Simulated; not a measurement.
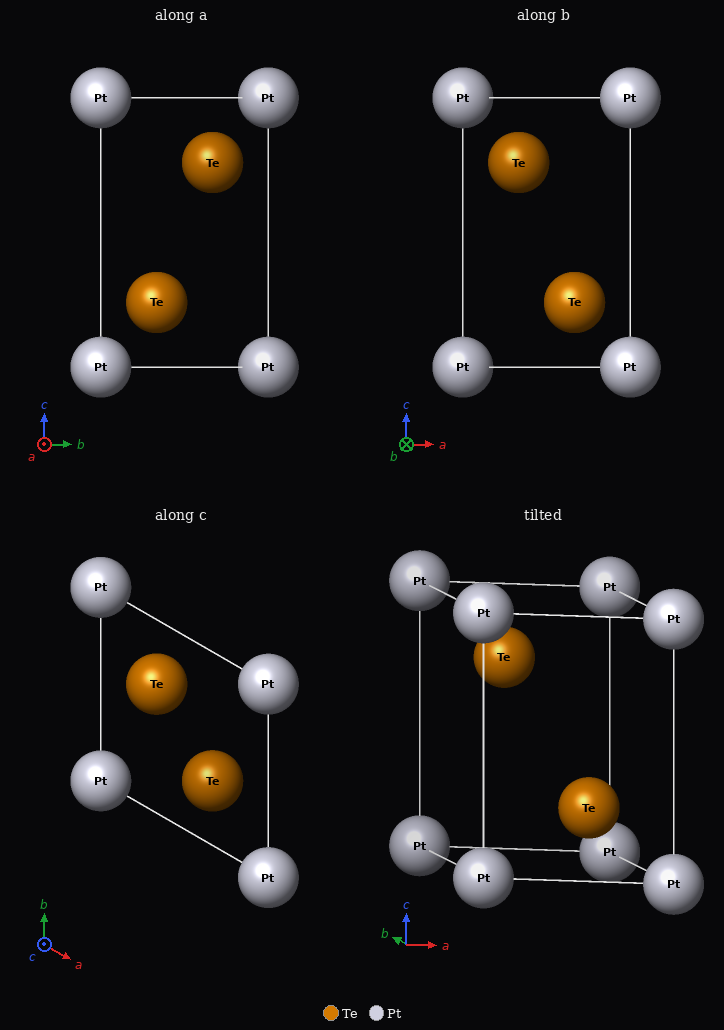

The figure gives a spheres-only picture of the atoms, viewed along the a axis, along the b axis, along the c axis and slightly off an axis. The wireframe shows the conventional unit cell.

Lattice parameters: a = 4.090 Å, b = 4.090 Å, c = 5.692 Å, α = 90.00°, β = 90.00°, γ = 120.00°. Put a along x and b in the xy plane.

### Put the structure into a POSCAR file, with free fractional coordinates to two decimals.

```
Te Pt
1.0
     4.090    0.000    0.000
    -2.045    3.542    0.000
     0.000    0.000    5.692
Te Pt
2 1
Direct
  0.6667 0.3333 0.24
  0.3333 0.6667 0.76
  0.00 0.00 0.00
```

Provenance: a random cell made by a generator, so it need not be a real form of the compound. It was relaxed at fixed volume with the program, DFT PBE, scalar-relativistic, plane waves, PAW.

Timing: the PBE fixed-volume relaxation behind this (3 atoms in its input) took 60 s of wall time on one thread of Intel Xeon 6975P-C (Granite Rapids), with a peak memory of 0.65 GiB. The host was shared with other jobs. The program was a development build.
